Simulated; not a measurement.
**Two runs on Rh**

System: Rh (P6₃/mmc, 2 atoms in the cell).
Method of run A: DFT PBE, scalar-relativistic, plane waves, PAW, no spin polarisation.

The structure was built on a prototype by a generator; it need not be a known phase. Text and figures count atoms from 1; the logs count them from 0 in places.

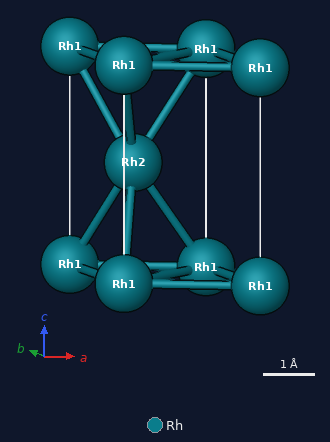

Fig. 1: The structure (ball-and-stick view of the cell of the calculation, seen slightly off an axis; atoms are numbered from 1 in the order of the input).

**Input file, run A**
```yaml
crystal:
  lattice:
    - [2.7247109498, 2.93e-07, 0.0]
    - [-1.3623557287, 2.359668754, 0.0]
    - [0.0, 0.0, 4.384686762]
  atoms:
    - { symbol: Rh, position: [0.0, 0.0, 0.0] }
    - { symbol: Rh, position: [0.3333333333, 0.6666666667, 0.5] }
basis:
  ecutwfc: 420
kpoints:
  mp_grid: { grid: [30, 30, 20] }
hamiltonian:
  xc: pbe
scf:
  occupations: { method: gaussian, width: 0.1 }
output:
  forces: true
  stress: true
  eigenvalues: true
```

Launched with:
```bash
dft run input.yaml --threads 1 --pin off --max-ram 2560MiB --backend cpu --events-out ev --progress --plain --runs-dir out
```

Hardware: 1 thread of Arm Neoverse V1, 24 GiB of memory available, shared host.

**Output, shortened to warnings, some set-up lines, iterations and results (run A)**
```
Basis set: ecut = 420 eV, 549 PW (Γ), exchange–correlation on 40×40×60 points (8 copies of the dense FFT grid, shifted against one another)
Symmetry: 24 space group operations
k-points: 1001 of 18000
Initial density: superposition of atomic densities (neutral atoms: chi_scale 0, normalization atom), corrected by the library's trained network
[...]
SCF iter   1: F=—  HF=-12805.707254 eV  |F-HF|=—  |Δ(HF+E_count)|=         —  Δρ=7.53e-3  dr2=2.59e-3  ethr=1.77e-3  ⟨swp⟩=4.7  Hψ=80745  notcnv=0
SCF iter   2: F=—  HF=-12805.709773 eV  |F-HF|=—  |Δ(HF+E_count)|=   2.52e-3  Δρ=4.19e-3  dr2=8.90e-4  ethr=7.62e-6  ⟨swp⟩=2.0  Hψ=37654  notcnv=0
SCF iter   3: F=—  HF=-12805.710411 eV  |F-HF|=—  |Δ(HF+E_count)|=   6.38e-4  Δρ=5.43e-4  dr2=6.30e-5  ethr=2.62e-6  ⟨swp⟩=2.0  Hψ=28943  notcnv=0
SCF iter   4: F=—  HF=-12805.710380 eV  |F-HF|=—  |Δ(HF+E_count)|=   3.06e-5  Δρ=1.82e-4  dr2=2.15e-6  ethr=1.85e-7  ⟨swp⟩=2.1  Hψ=30598  notcnv=0
SCF iter   5: F=—  HF=-12805.710382 eV  |F-HF|=—  |Δ(HF+E_count)|=   1.50e-6  Δρ=3.97e-5  dr2=3.44e-7  ethr=6.33e-9  ⟨swp⟩=2.0  Hψ=30060  notcnv=0
SCF iter   6: F=-12805.710381 eV  HF=-12805.710381 eV  |F-HF|=2.81e-8  |Δ(HF+E_count)|=   7.62e-8  Δρ=1.29e-5  dr2=3.86e-8  ethr=2.94e-10  ⟨swp⟩=4.1  Hψ=68534  notcnv=0
SCF 1 converged in 6 iterations: F = -12805.710381 eV  dr2 = 3.86e-8
SCF converged after 6 iterations
Free energy (F): -12805.710381 eV
Harris-Foulkes:  -12805.710381 eV  (|F-HF|=2.81e-8)
Internal energy: -12805.694011 eV  (E = F + TS)
E sigma→0 (E₀):  -12805.702196 eV
Entropy (-TS):   -0.016371 eV (-8.185 meV/atom)
Fermi energy:    21.786823 eV
--- Per-component energies (eV) ---
  E_band       = -190.679000
  E_kinetic    = 1145.642828
  E_local      = -3189.104642  (includes V_loc(G=0)·N_el)
  E_nonlocal   = 709.265825
  E_hartree    = 1121.137247
  E_xc         = -443.435438
  E_vxc        = -556.645235  (∫ρ·V_xc dr)
  E_paw        = -7173.783379  (= ΣΔE_a)
  E_vpaw       = -542.126754  (= ΣTr[D̂ρ^β])
  E_aug_tail   = 0.001727  (compensation charges beyond the density's cutoff)
  E_ewald      = -4975.418179
  E_smearing   = -0.016371  (= −TS)
  E_closure    = 0.000000  (closes the sum)
  Σ components = -12805.710381   (vs F -12805.710381, Δ=0.00e0)
--- Forces (eV/Å), atoms counted from 1 ---
  atom   1  Rh     0.00000000    -0.00000000    -0.00000000
  atom   2  Rh    -0.00000000     0.00000000     0.00000000
  max |Σ_I F_I| component: 4.63e-18 eV/Å
--- Stress (GPa, compression-positive) ---
       -0.142614      -0.000000      -0.000000
       -0.000000      -0.142614      -0.000000
       -0.000000      -0.000000       0.419351
  P = ⅓ Tr σ = 0.0447 GPa (0.447 kbar)
```

The input of run B differs as follows (lines with − go, lines with + come):
```diff
-  mp_grid: { grid: [30, 30, 20] }
+  mp_grid: { grid: [18, 18, 10] }
+  max_iter: 75
+magnetization:
+  spin_polarized: true
+  initial_magnetization: 7
```

Predict how the results change.

With the same functional and potentials, run B lies 0.41 meV per atom lower (other lines of the input change too). With spin allowed, the absolute moment of the cell comes to 0.00 μB. The SCF takes 11 iterations against 6. The irreducible k-points go from 1001 to 222. The two runs start from different initial densities, which also moves the count.

**Output, shortened to warnings, some set-up lines, iterations and results (run B)**
```
Warning: where an SCF of this run starts from atoms to list the orders of its open shells, Rh (sites 0, 1, from 0) starts with 2.00 μB on its 4d shell and 1.00 μB on its 5s shell, in the place of the 3.50 μB that the deck gives it: its open shells can hold no more by Hund's first rule. To start from spheres of the given moment, type scf.initial_density.shell_occupations: []
WARN: the starting moments were not kept: the SCF closed with an absolute magnetisation of 2.1e-6 μB, where they sum to 7 μB in size (2 sites). That is at most 0.1 of that sum. Measured as dr2_m measures the in/out step, that magnetisation stands 9.9e-13 eV from none, at or under the dr2_threshold of 1.0e-7 eV: it is no larger than a step whose dr2_m would equal this threshold. The system may …
Basis set: ecut = 420 eV, 549 PW (Γ), exchange–correlation on 40×40×60 points (8 copies of the dense FFT grid, shifted against one another)
Symmetry: 24 space group operations
k-points: 222 of 3240
Initial density: superposition of atomic densities (chi_scale 0.1, normalization cell)
[...]
SCF iter   1: F=—  HF=-12793.979927 eV  |F-HF|=—  |Δ(HF+E_count)|=         —  Δρ=1.12e-1 (↑2.68e-2 ↓1.12e-1)  dr2=3.20e0  dr2_m=9.71e-1  M=7.000 μB ∫|m|=7.000 μB  β_m=0.30  …
SCF iter   2: F=—  HF=-12805.347363 eV  |F-HF|=—  |Δ(HF+E_count)|=         —  Δρ=1.37e-1 (↑1.37e-1 ↓9.75e-2)  dr2=1.17e0  dr2_m=3.38e0  M=1.458 μB ∫|m|=1.458 μB  β_m=0.30  …
SCF iter   3: F=—  HF=-12805.277991 eV  |F-HF|=—  |Δ(HF+E_count)|=   6.94e-2  Δρ=8.97e-2 (↑8.97e-2 ↓8.03e-2)  dr2=1.21e-1  dr2_m=1.84e0  M=1.236 μB ∫|m|=1.236 μB  β_m=0.57  …
SCF iter   4: F=—  HF=-12805.769004 eV  |F-HF|=—  |Δ(HF+E_count)|=   4.91e-1  Δρ=4.30e-2 (↑4.30e-2 ↓2.68e-2)  dr2=1.38e-1  dr2_m=2.97e-1  M=0.401 μB ∫|m|=0.401 μB  β_m=0.59  …
SCF iter   5: F=—  HF=-12805.708869 eV  |F-HF|=—  |Δ(HF+E_count)|=   6.01e-2  Δρ=5.28e-3 (↑3.51e-3 ↓5.28e-3)  dr2=2.69e-3  dr2_m=4.11e-3  M=-0.001 μB ∫|m|=0.056 μB  β_m=0.80  …
SCF iter   6: F=—  HF=-12805.711907 eV  |F-HF|=—  |Δ(HF+E_count)|=   3.04e-3  Δρ=3.17e-3 (↑1.42e-3 ↓3.17e-3)  dr2=1.97e-3  dr2_m=1.09e-3  M=-0.024 μB ∫|m|=0.024 μB  β_m=0.74  …
SCF iter   7: F=—  HF=-12805.711264 eV  |F-HF|=—  |Δ(HF+E_count)|=   6.43e-4  Δρ=7.13e-4 (↑3.84e-4 ↓7.13e-4)  dr2=2.10e-4  dr2_m=3.30e-5  M=-0.005 μB ∫|m|=0.005 μB  β_m=0.87  …
SCF iter   8: F=—  HF=-12805.711206 eV  |F-HF|=—  |Δ(HF+E_count)|=   5.80e-5  Δρ=1.23e-4 (↑5.98e-5 ↓1.23e-4)  dr2=3.51e-6  dr2_m=1.56e-6  M=-0.001 μB ∫|m|=0.001 μB  β_m=0.84  …
SCF iter   9: F=—  HF=-12805.711198 eV  |F-HF|=—  |Δ(HF+E_count)|=   7.88e-6  Δρ=7.83e-6 (↑5.04e-6 ↓7.83e-6)  dr2=2.01e-8  dr2_m=5.68e-9  M=-0.000 μB ∫|m|=0.000 μB  β_m=0.92  …
SCF iter  10: F=—  HF=-12805.711198 eV  |F-HF|=—  |Δ(HF+E_count)|=  1.53e-10  Δρ=1.27e-6 (↑1.27e-6 ↓1.20e-6)  dr2=9.44e-10  dr2_m=3.23e-11  M=0.000 μB ∫|m|=0.000 μB  β_m=0.88 …
SCF iter  11: F=-12805.711198 eV  HF=-12805.711198 eV  |F-HF|=1.89e-10  |Δ(HF+E_count)|=  3.49e-10  Δρ=5.17e-7 (↑4.99e-7 ↓5.17e-7)  dr2=2.63e-10  dr2_m=2.68e-12  M=0.000 μB …
SCF 1 converged in 11 iterations: F = -12805.711198 eV  dr2 = 2.63e-10
WARN: the starting moments were not kept: the SCF closed with an absolute magnetisation of 2.1e-6 μB, where they sum to 7 μB in size (2 sites). That is at most 0.1 of that sum. Measured as dr2_m measures the in/out step, that magnetisation stands 9.9e-13 eV from none, at or under the dr2_threshold …
SCF converged after 11 iterations
Magnetization: 0.0000 μB (17.0000 up, 17.0000 down)
Absolute magnetization: 0.0000 μB (∫|ρ↑−ρ↓|, with the PAW one-centre terms)
Spin contamination: 0.0000 ħ² per cell (⟨S²⟩ above its minimum at these occupations)
Per-site moments (μB) at R_I (Å): [(5.91423615814453e-7, 1.1130663199442568), (5.914236154904133e-7, 1.1130663199442568)]
Free energy (F): -12805.711198 eV
Harris-Foulkes:  -12805.711198 eV  (|F-HF|=1.89e-10)
Internal energy: -12805.694451 eV  (E = F + TS)
E sigma→0 (E₀):  -12805.702824 eV
Entropy (-TS):   -0.016747 eV (-8.374 meV/atom)
Fermi energy:    21.787988 eV
--- Per-component energies (eV) ---
  E_band       = -190.740737
  E_kinetic    = 1145.617655
  E_local      = -3189.017135  (includes V_loc(G=0)·N_el)
  E_nonlocal   = 709.246935
  E_hartree    = 1121.081735
  E_xc         = -443.434289
  E_vxc        = -556.643817  (∫ρ·V_xc dr)
  E_paw        = -7173.772900  (= ΣΔE_a)
  E_vpaw       = -542.108508  (= ΣTr[D̂ρ^β])
[...]
```

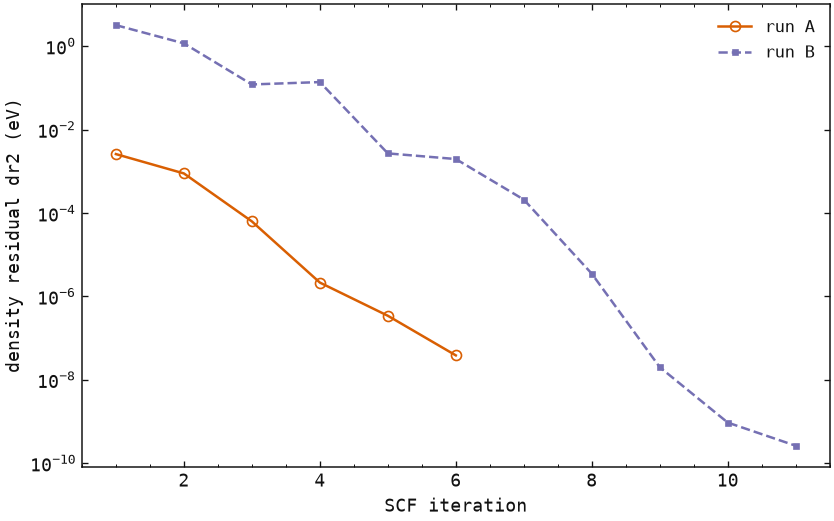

Fig. 2: Convergence of the two runs: density residual dr2 against the SCF iteration. Run A takes 6 iterations in all, and run B takes 11.

**The two runs side by side**

| quantity | run A | run B |
| --- | --- | --- |
| outcome | converged | converged |
| free energy per atom (eV) | −6402.8552 | −6402.8556 |
| energy per atom, smearing taken to zero (eV) | −6402.8511 | −6402.8514 |
| gap on the mesh (eV) | 0.00 | 0.00 |
| pressure (GPa) | 0.04 | 0.03 |
| largest force (eV/Å) | 0.000 | 0.000 |
| SCF iterations | 6 | 11 |
| irreducible k-points | 1001 | 222 |
| plane waves at Γ | 549 | 549 |
| net moment of the cell (μB) | – | 0.00 |
| absolute moment of the cell (μB) | – | 0.00 |
| wall time (shared host) | 25 s | 22 s |

For run B: The input was spoiled on purpose: a spin that needn't suit the system (`magnetization`). It hardly changed the energy here: the run converged to that of the sound run within 1 meV per atom. Warnings: starting moments were lost or changed.
